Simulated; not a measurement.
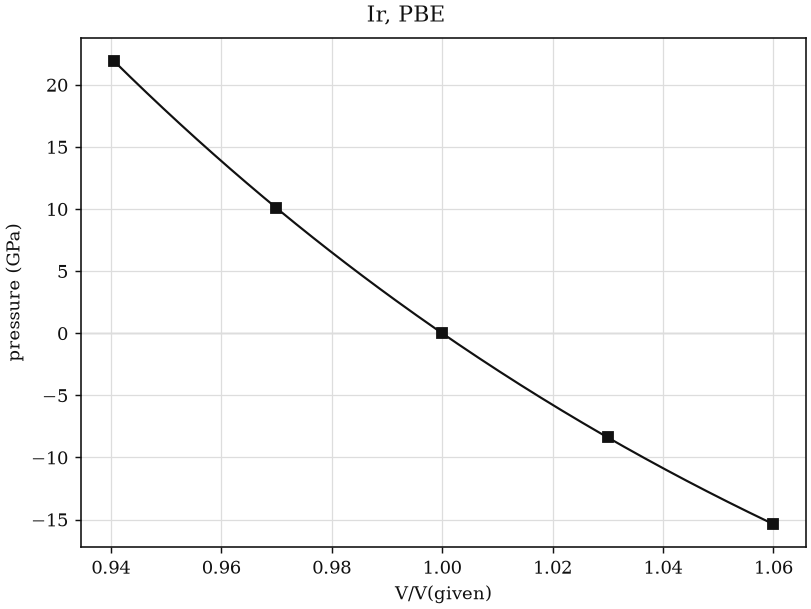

The picture above shows the pressure against V/V(given) for Ir, space group Im-3m (No. 229).

Cell as given: a = 2.694 Å, b = 2.694 Å, c = 2.694 Å, α = 109.47°, β = 109.47°, γ = 109.47°; 1 atom.

Computed with an electronic-structure code: periodic Kohn-Sham DFT of a crystal at fixed atoms, scaled to the stated factor times the given cell; pressure positive in compression. Level: PBE.

```
       setting            value
        method  frozen-core PAW
    relativity           scalar
        k mesh         19×19×19
   occupations      Fermi–Dirac
smearing width          0.08 eV
   wave cutoff           420 eV
       PAW set           soft_2
```

V(given) is 15.06 Å³/atom.

What does the pressure do across the range?

It falls from 21.9 GPa at V/V(given) 0.941 to −15.4 GPa at 1.060, and changes sign near 1.000.

What does the calculation give for the volume at zero pressure from a fit of the pressures?

15.1 Å³/atom.

Limits of the calculation: no spin-orbit coupling on heavy atoms.

The computed values:

```tsv
V/V(given)	pressure (GPa)
0.941	21.9
0.970	10.1
1.000	0.0
1.030	-8.4
1.060	-15.4
```

Cost: 5 timed runs behind this took 1.3 to 6.8 s of wall time each (median 1.3 s), on one thread (processor not recorded). The program was a development build.
